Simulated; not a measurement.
**Band-structure calculation of InGa3N4 (part 2 of 2)**

Continued. System: InGa3N4 (R3m, 8 atoms in the cell). Method: DFT, HSE06, plane waves, PAW, no spin polarisation; cutoff 420 eV, 6×6×6 k-mesh, fixed occupations. The structure was built on a prototype by a generator; it need not be a known phase. The geometry comes from this level: r2SCAN.

Geometry of the input (Å; fractional positions):
```
1.6317  0.9420  10.7460
-1.6317  0.9420  10.7460
0.0000  -1.8841  10.7460
Ga 0.9967  -0.0033  -0.0033
Ga 0.2503  0.2503  0.2503
Ga 0.5038  0.5038  0.5038
In 0.7505  0.7505  0.7505
N  0.3106  0.3106  0.3106
N  0.5642  0.5642  0.5642
N  0.8178  0.8178  0.8178
N  0.0562  0.0562  0.0562
```

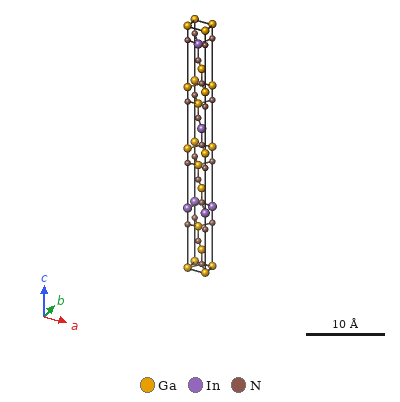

The input geometry (ball-and-stick view of the cell 3 times as large as that of the calculation, set on its symmetry axes, seen slightly off an axis). An atom can appear more than once, as a periodic image.

**The program's output, continued**
```
SCF iter   1: F=—  HF=-18490.083789 eV  |F-HF|=—  |Δ(HF+E_count)|=         —  Δρ=1.56e-2  dr2=1.05e-1  ethr=3.90e-7  ⟨swp⟩=8.6  Hψ=8176  notcnv=0
preconditioner: auto → none  [insulator: Δε(μ)=1.676 eV  Ē_g=18.286 eV  n_scr=32 (ndim 8)  ℏωp=31.6 eV  f_vac=0.002]
SCF iter   2: F=—  HF=-18490.037304 eV  |F-HF|=—  |Δ(HF+E_count)|=   4.65e-2  Δρ=4.19e-3  dr2=1.58e-2  ethr=3.90e-7  ⟨swp⟩=6.5  Hψ=6560  notcnv=0  defer=1
SCF iter   3: F=—  HF=-18490.069937 eV  |F-HF|=—  |Δ(HF+E_count)|=   3.26e-2  Δρ=4.06e-3  dr2=1.04e-2  ethr=3.90e-7  ⟨swp⟩=5.7  Hψ=5904  notcnv=0  defer=4
SCF iter   4: F=—  HF=-18490.068356 eV  |F-HF|=—  |Δ(HF+E_count)|=   1.58e-3  Δρ=1.61e-3  dr2=3.29e-3  ethr=3.90e-7  ⟨swp⟩=5.2  Hψ=5733  notcnv=0
SCF iter   5: F=—  HF=-18490.067990 eV  |F-HF|=—  |Δ(HF+E_count)|=   3.66e-4  Δρ=8.54e-4  dr2=1.58e-3  ethr=3.90e-7  ⟨swp⟩=5.0  Hψ=4892  notcnv=0
SCF iter   6: F=—  HF=-18490.067806 eV  |F-HF|=—  |Δ(HF+E_count)|=   1.84e-4  Δρ=3.73e-4  dr2=2.77e-4  ethr=3.90e-7  ⟨swp⟩=4.0  Hψ=3467  notcnv=0
SCF iter   7: F=—  HF=-18490.068571 eV  |F-HF|=—  |Δ(HF+E_count)|=   7.65e-4  Δρ=4.23e-4  dr2=2.26e-4  ethr=2.57e-7  ⟨swp⟩=4.3  Hψ=4570  notcnv=0
SCF iter   8: F=—  HF=-18490.068511 eV  |F-HF|=—  |Δ(HF+E_count)|=   6.00e-5  Δρ=1.17e-4  dr2=1.86e-5  ethr=2.57e-7  ⟨swp⟩=3.1  Hψ=3126  notcnv=0
SCF iter   9: F=-18490.068509 eV  HF=-18490.068510 eV  |F-HF|=9.31e-7  |Δ(HF+E_count)|=   1.53e-6  Δρ=2.58e-5  dr2=5.39e-6  ethr=1.91e-8  ⟨swp⟩=4.0  Hψ=4273  notcnv=0
SCF 2 stopped early in 9 iterations: F = -18490.068509 eV  dr2 = 5.39e-6
  Residual-converged pass: ⟨swp⟩=3.7  Hψ=3788  notcnv=0  max |occ|·‖R‖ = 6.7e-6 eV (tolerance 6.7e-6 eV)  dr2=5.39e-6  dr2_onsite=1.13e-7  max |Δocc| = 0.0e0
  greatest PAW one-centre occupation: 0.996 electrons in one spin orbital (limit 2), on the Ga atom at site 0 (counted from 0), in its partial waves of l = 2
hybrid outer 1: dexx = +3.786e-2 eV, tail = 1.05e-4 eV
Exchange kernel: α = 0.2500, screened, ω = 0.2079 Å⁻¹, Wigner–Seitz truncation, v(0) = 1045.0343 eV·Å³, q-mesh 6×6×6, nearest image of the exchange supercell L = 19.58 Å, pair-density grid 20×72×20, without the augmentation charges, whose exchange is taken in its separable form by FFT convolution over the k-point mesh (the finest that the files' search goes to), smooth part of the exact exchange by density-matrix convolution
Frozen-core exchange: fock
SCF iter   1: F=—  HF=-18490.067288 eV  |F-HF|=—  |Δ(HF+E_count)|=         —  Δρ=9.30e-5  dr2=9.78e-6  ethr=7.32e-7  ⟨swp⟩=3.6  Hψ=3319  notcnv=0
preconditioner: auto → none  [insulator: Δε(μ)=1.712 eV  Ē_g=18.144 eV  n_scr=32 (ndim 8)  ℏωp=31.6 eV  f_vac=0.002]
SCF iter   2: F=—  HF=-18490.067288 eV  |F-HF|=—  |Δ(HF+E_count)|=   5.84e-8  Δρ=1.81e-5  dr2=8.92e-7  ethr=1.25e-8  ⟨swp⟩=4.1  Hψ=4659  notcnv=0
SCF iter   3: F=—  HF=-18490.067291 eV  |F-HF|=—  |Δ(HF+E_count)|=   2.32e-6  Δρ=2.12e-5  dr2=3.91e-7  ethr=8.70e-10  ⟨swp⟩=5.4  Hψ=4129  notcnv=0  defer=3
SCF iter   4: F=—  HF=-18490.067291 eV  |F-HF|=—  |Δ(HF+E_count)|=   1.03e-7  Δρ=4.75e-6  dr2=1.61e-8  ethr=5.21e-10  ⟨swp⟩=3.1  Hψ=3597  notcnv=0
SCF iter   5: F=—  HF=-18490.067291 eV  |F-HF|=—  |Δ(HF+E_count)|=   6.91e-8  Δρ=3.23e-6  dr2=2.28e-8  ethr=1.14e-11  ⟨swp⟩=6.0  Hψ=5558  notcnv=0  defer=51
SCF iter   6: F=-18490.067291 eV  HF=-18490.067291 eV  |F-HF|=1.62e-9  |Δ(HF+E_count)|=   4.70e-9  Δρ=1.22e-6  dr2=1.84e-9  ethr=1.14e-11  ⟨swp⟩=4.5  Hψ=3743  notcnv=0
SCF 3 converged in 6 iterations: F = -18490.067291 eV  dr2 = 1.84e-9
  Residual-converged pass: ⟨swp⟩=3.1  Hψ=3807  notcnv=0  max |occ|·‖R‖ = 7.0e-7 eV (tolerance 8.9e-7 eV)  dr2=1.92e-9  dr2_onsite=2.71e-10  max |Δocc| = 0.0e0
hybrid outer 2: dexx = +2.345e-6 eV, tail = 5.63e-8 eV, Δε = 3.22e-3 eV (about 8.19e-5 eV left of the loop's levels), ΔF = 7.51e-3 eV/Å (tail 1.01e-3)
Exchange kernel: α = 0.2500, screened, ω = 0.2079 Å⁻¹, Wigner–Seitz truncation, v(0) = 1045.0343 eV·Å³, q-mesh 6×6×6, nearest image of the exchange supercell L = 19.58 Å, pair-density grid 20×72×20, without the augmentation charges, whose exchange is taken in its separable form by FFT convolution over the k-point mesh (the finest that the files' search goes to), smooth part of the exact exchange by density-matrix convolution
Frozen-core exchange: fock
SCF iter   1: F=—  HF=-18490.067290 eV  |F-HF|=—  |Δ(HF+E_count)|=         —  Δρ=3.54e-6  dr2=7.54e-9  ethr=3.91e-10  ⟨swp⟩=5.9  Hψ=3519  notcnv=0
preconditioner: auto → none  [insulator: Δε(μ)=1.713 eV  Ē_g=18.144 eV  n_scr=32 (ndim 8)  ℏωp=31.6 eV  f_vac=0.002]
SCF iter   2: F=-18490.067290 eV  HF=-18490.067290 eV  |F-HF|=5.86e-10  |Δ(HF+E_count)|=   2.53e-9  Δρ=9.25e-7  dr2=1.12e-9  ethr=9.29e-12  ⟨swp⟩=3.9  Hψ=4288  notcnv=0
SCF 4 converged in 2 iterations: F = -18490.067290 eV  dr2 = 1.12e-9
  Residual-converged pass: ⟨swp⟩=3.0  Hψ=2969  notcnv=0  max |occ|·‖R‖ = 1.0e-6 eV (tolerance 1.1e-6 eV)  dr2=1.12e-9  dr2_onsite=6.22e-11  max |Δocc| = 0.0e0
hybrid outer 3: dexx = +1.400e-9 eV, tail = 2.39e-9 eV, Δε = 1.05e-4 eV (about 2.78e-5 eV left of the loop's levels), ΔF = 2.85e-4 eV/Å (tail 2.45e-4)
NSCF: frozen V_eff on 8 k-points
hybrid SCF converged: 3 outer / 17 inner (+5 warm-up), last move |dexx| = 1.40e-9 eV, tail = 2.39e-9 eV
Stability not checked: this state was not tested for a lower state beside it, because the functional holds exact exchange (a hybrid, or Hartree-Fock), whose exchange loop this test does not read (fock_operator; see scf.lower_state_search)
Free energy (F): -18490.067290 eV
Frozen-core exchange: fock
Harris-Foulkes:  -18490.067290 eV  (|F-HF|=5.86e-10)
Internal energy: -18490.067290 eV  (E = F + TS)
E sigma→0 (E₀):  -18490.067290 eV
Fermi energy:    9.197367 eV
--- Per-component energies (eV) ---
  E_band       = -169.654495
  E_kinetic    = 1113.777524
  E_local      = -7230.805018  (includes V_loc(G=0)·N_el)
  E_nonlocal   = 1838.976488
  E_hartree    = 3251.415929
  E_xc         = -528.915985
  E_vxc        = -460.497825  (∫ρ·V_xc dr)
  E_exx        = -231.693100  (= α·E_x^exact, valence–valence)
  E_paw        = -10558.123124  (= ΣΔE_a)
  E_vpaw       = -1470.550642  (= ΣTr[D̂ρ^β])
  E_aug_tail   = 0.000200  (compensation charges beyond the density's cutoff)
  E_ewald      = -6145.459583
  E_core_change = 0.759380  (= ΣΔE_core)
  E_smearing   = -0.000000  (= −TS)
  E_closure    = -0.000000  (closes the sum)
  Σ components = -18490.067290   (vs F -18490.067290, Δ=0.00e0)
--- Forces (eV/Å), atoms counted from 1 ---
  atom   1  Ga     0.00000000    -0.00000000    -0.01757049
  atom   2  Ga     0.00000000    -0.00000000     0.01377539
  atom   3  Ga     0.00000000    -0.00000000     0.01990742
  atom   4  In     0.00000000     0.00000000    -0.09196781
  atom   5  N      0.00000000     0.00000000    -0.00926376
  atom   6  N      0.00000000     0.00000000    -0.01523795
  atom   7  N      0.00000000     0.00000000    -0.11835976
  atom   8  N      0.00000000    -0.00000000     0.21872616
  max |Σ_I F_I| component: 9.20e-6 eV/Å
--- Stress (GPa, compression-positive) ---
       -0.440032       0.000000       0.000000
        0.000000      -0.440032      -0.000000
        0.000000      -0.000000      -0.656701
  P = ⅓ Tr σ = -0.5123 GPa (-5.123 kbar)
--- Band table (eV; the first three rows and the last of 32) ---
  k-point 0: bands = ["-8.2389", "-8.0009", "-7.9499", "-7.7594", "-6.9752", "-6.9752", "-6.8593", "-6.8593", "-6.7500", "-6.7292", "-6.7292", "-6.7155", "-6.7155", "-6.5949", "-6.5949", "-6.4856", "-6.4856", "-6.1341", "-5.8190", "-5.8190", "-5.7724", "-5.3390", "-5.3390", "-4.4567", "1.6200", "4.7025", "4.9119", "7.7231", "7.7231", "8.1519", "8.1519", "8.4530", "8.4530", "8.8178", "9.1974", "9.1974", "10.9101", "13.5107", "13.7885", "14.4414", "17.5463", "19.1688"]
  k-point 1: bands = ["-8.0995", "-7.9568", "-7.8975", "-7.7579", "-6.9416", "-6.9129", "-6.8281", "-6.8060", "-6.7489", "-6.7255", "-6.6929", "-6.6859", "-6.6533", "-6.5883", "-6.5743", "-6.5002", "-6.4831", "-6.0304", "-5.7208", "-5.6620", "-5.5052", "-5.3450", "-5.3240", "-4.1976", "2.0274", "4.3568", "4.9718", "6.2861", "6.5667", "7.0309", "7.2482", "7.6296", "7.8014", "8.2530", "8.6646", "8.8929", "12.3929", "14.2951", "14.9278", "15.6555", "17.4993", "17.9074"]
  k-point 2: bands = ["-7.9736", "-7.9141", "-7.8414", "-7.8022", "-6.8890", "-6.8797", "-6.8252", "-6.7723", "-6.7291", "-6.7077", "-6.6796", "-6.6336", "-6.5636", "-6.5503", "-6.4876", "-6.4657", "-6.1074", "-5.6388", "-5.5719", "-5.5006", "-5.2973", "-4.9788", "-4.5842", "-3.6740", "2.6449", "2.8401", "3.7572", "4.2172", "4.8815", "6.2299", "6.4409", "6.7836", "6.8376", "7.7210", "7.9563", "8.2994", "13.4353", "14.4847", "14.9780", "15.7661", "17.0172", "17.7017"]
  k-point 31: bands = ["-8.2051", "-8.0292", "-7.9569", "-7.7605", "-6.9750", "-6.9750", "-6.8593", "-6.8593", "-6.7310", "-6.7303", "-6.7303", "-6.7149", "-6.7149", "-6.5947", "-6.5947", "-6.4854", "-6.4854", "-6.3738", "-5.8191", "-5.8191", "-5.3390", "-5.3390", "-5.2360", "-4.8184", "2.5735", "2.6590", "7.1783", "7.2961", "7.7556", "7.7556", "8.0520", "8.0520", "8.5457", "8.5457", "9.1718", "9.1718", "11.8569", "12.5402", "14.2007", "14.4366", "17.5776", "19.1729"]
```

**File rho_z.tsv**
```
# z_ang	rho[e/angstrom^3]
# format = dft-planar-average/11
# lattice	1.631671880	0.942046199	10.745963788
# lattice	-1.631671880	0.942046199	10.745963788
# lattice	0.000000000	-1.884092399	10.745963788
# sites	8
# site	31	1.631671880	0.942046199	10.639065449
# site	31	0.000000000	-0.000000000	8.069240162
# site	31	0.000000000	-0.000000000	16.242651024
# site	49	0.000000000	-0.000000000	24.193498020
# site	7	0.000000000	-0.000000000	10.012242659
# site	7	0.000000000	-0.000000000	18.187074223
# site	7	0.000000000	-0.000000000	26.364730187
# site	7	0.000000000	-0.000000000	1.810608998
0.000000	8.651905e-1
0.454578	7.883808e-1
0.909157	6.763055e-1
1.363735	6.271441e-1
1.818314	6.792932e-1
2.272892	7.810732e-1
2.727471	8.311059e-1
3.182049	7.763177e-1
3.636628	6.723042e-1
4.091206	6.212841e-1
4.545784	6.722544e-1
5.000363	7.833657e-1
5.454941	8.565877e-1
5.909520	8.306579e-1
6.364098	7.428216e-1
6.818677	6.722861e-1
7.273255	6.516105e-1
7.727834	6.597012e-1
8.182412	6.657248e-1
8.636991	6.582292e-1
9.091569	6.516968e-1
9.546147	6.774009e-1
10.000726	7.530090e-1
10.455304	8.420634e-1
```

**File v_z.tsv**
```
# z_ang	v_es[eV]	v_tot[eV]
# format = dft-planar-average/11
# xc	hse06
# density_cutoff_ev	1680
# datasets	Ga=:simpson_from_first_knot:soft:fock:shift=0	In=:simpson_from_first_knot:soft:fock:shift=0	N=:simpson_from_first_knot:soft:fock:shift=0
# lattice	1.631671880	0.942046199	10.745963788
# lattice	-1.631671880	0.942046199	10.745963788
# lattice	0.000000000	-1.884092399	10.745963788
# sites	8
# site	31	1.631671880	0.942046199	10.639065449
# site	31	0.000000000	-0.000000000	8.069240162
# site	31	0.000000000	-0.000000000	16.242651024
# site	49	0.000000000	-0.000000000	24.193498020
# site	7	0.000000000	-0.000000000	10.012242659
# site	7	0.000000000	-0.000000000	18.187074223
# site	7	0.000000000	-0.000000000	26.364730187
# site	7	0.000000000	-0.000000000	1.810608998
0.000000	5.106411e0	-3.851338e0
0.454578	5.410853e0	-3.468583e0
0.909157	5.627456e0	-3.223847e0
1.363735	5.701844e0	-3.148832e0
1.818314	5.720175e0	-3.125433e0
2.272892	5.730539e0	-3.083800e0
2.727471	5.765490e0	-3.009640e0
3.182049	5.829006e0	-2.937006e0
3.636628	5.811970e0	-2.977985e0
4.091206	5.692426e0	-3.128641e0
4.545784	5.539144e0	-3.305572e0
5.000363	5.375177e0	-3.496266e0
5.454941	5.238772e0	-3.683737e0
5.909520	5.138134e0	-3.863729e0
6.364098	4.977491e0	-4.117039e0
6.818677	4.740984e0	-4.443254e0
7.273255	4.530913e0	-4.714147e0
7.727834	4.391561e0	-4.862669e0
8.182412	4.367691e0	-4.866524e0
8.636991	4.454211e0	-4.769030e0
9.091569	4.532551e0	-4.687435e0
9.546147	4.578216e0	-4.626652e0
10.000726	4.678636e0	-4.481445e0
10.455304	4.852886e0	-4.216546e0
```

**Results in brief**

- outcome: converged
- space group (tolerance 0.01 Å): R3m (160)
- electrons treated: 72
- free energy: −18490.0673 eV
- Fermi energy: 9.197 eV
- gap on the k-point mesh: 1.71 eV
- pressure: −0.51 GPa
- largest force (length of the vector): 0.219 eV/Å
- hardware: 4 threads of Arm Neoverse V1, 24 GiB of memory available, shared host
- wall time: 6 min (CPU time 23 min)
- peak memory: 5.2 GiB

**Remarks**

Warnings of the run: the exchange loop's threshold is looser than advised for the stress; the SCF threshold is looser than advised for the printed stress.
